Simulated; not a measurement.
System: ZnCu, space group Pm-3m (No. 221) (one of a set of cubic test structures, which need not be the stable phase).

Method: equation of state of a cubic crystal from periodic Kohn-Sham density functional theory without spin, third-order Birch-Murnaghan fit to the free energies; pressure corrected for the finite basis (development build). Level: HSE06.

- structure type: CsCl
- atoms in cell: 2
- space group number: 221
- lattice centring: simple cubic
- k mesh: 4×4×4
- occupation method: Fermi–Dirac
- occupation width: 0.1 eV
- wave cutoff: 700 eV
- datasets: hard PAW
- density tolerance: 1e-10 eV
- bands: 24
- density cutoff ratio: 4
- search for lower states: default
- exchange singularity: regularized

Describe the result: the energy above the lowest point against volume. The volume takes the values 12.05, 12.44, 12.84, 13.23, 13.62 Å³/atom.

A third-order Birch–Murnaghan fit gives V0 = 12.88 Å³/atom, B0 = 117 GPa and B′ = 4.7. The energy above the lowest point is 22.2 meV/atom at volume 12.05 Å³/atom and 13.8 meV/atom at 13.62 Å³/atom; the lowest computed point is at volume 12.84 Å³/atom (0.0 meV/atom).

```csv
volume (Å³/atom),energy above the lowest point (meV/atom)
12.05,22.2
12.44,5.8
12.84,0.0
13.23,3.1
13.62,13.8
```

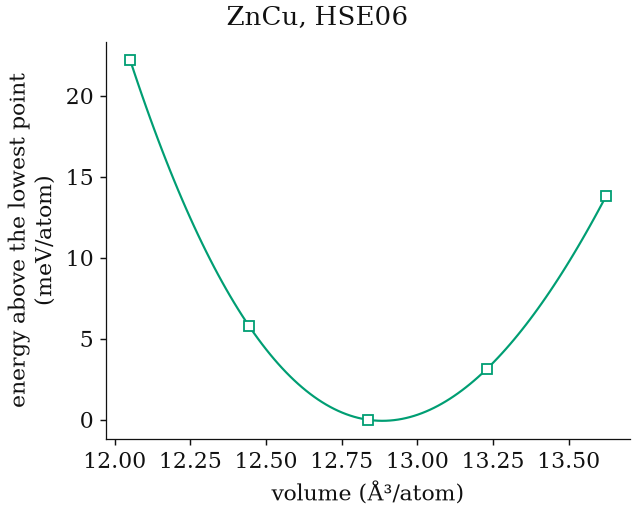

Keep in mind: coarse k-mesh, values are not converged in k; pseudopotentials made with PBE, not this functional.
